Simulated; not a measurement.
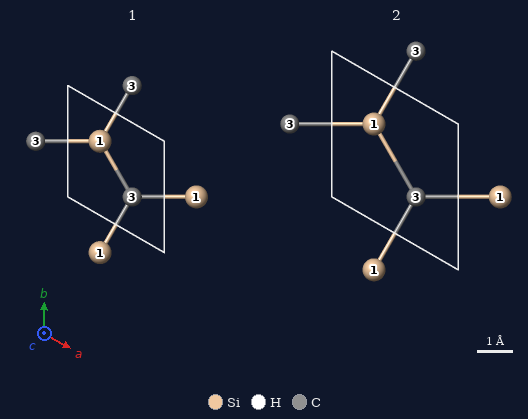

Two geometries of a crystal of SiHC (a generated structure, set up in P-6m2) (coarse preliminary run), drawn at one scale. One is the start of a relaxation, the other its converged end. A ball-and-stick model of the cell of the calculation, seen along the c axis.

All numbers below come from DFT PBE, scalar-relativistic, plane waves, PAW. Settings: plane-wave cutoff 420 eV; k-point mesh 6 × 6 × 6; occupations gaussian; smearing width 0.1 eV; no spin polarisation; cell and atoms relaxed; force threshold 0.04 eV/Å; at most 70 steps.

### Which one is relaxed?

Structure 1 is the relaxed one. After 11 accepted moves (14 points after the start) the energy has fallen by 801 meV per atom. All forces vanish by symmetry, so only the cell relaxes. The pressure goes from −21.23 to 0.00 GPa. The line search rejected the trial step at point 10 of the run, counted from 0. The SCF was repeated twice at an unchanged geometry on a basis and grid sized afresh for the cell, which shifted the energy by 1.4 meV per atom at most. No atom moves by more than 0.005 Å relative to the cell. The volume changes by −40.4 %, with a = b 4.268 → 3.260 Å (−23.6 %), c 2.802 → 2.862 Å (+2.2 %). Near-neighbour distances that change, for instance: C–Si 2.464 → 1.882 Å, Si–Si 2.802 → 2.862 Å, C–H 1.401 → 1.431 Å. The space group stays P-6m2 (No. 187).

Limits of the set-up: the k-point mesh may be coarse for a cell with partly filled bands.

The PBE cell relaxation behind this (3 atoms in its input) needed 30 s of wall time on one thread of Intel Xeon at 2.7 GHz, with a peak memory of 0.33 GiB. Launch command: `dft run input.yaml --threads 1 --pin off --max-ram 2560MiB --backend cpu --events-out ev --progress --plain --runs-dir out`. The host was shared, and the program was a development build.
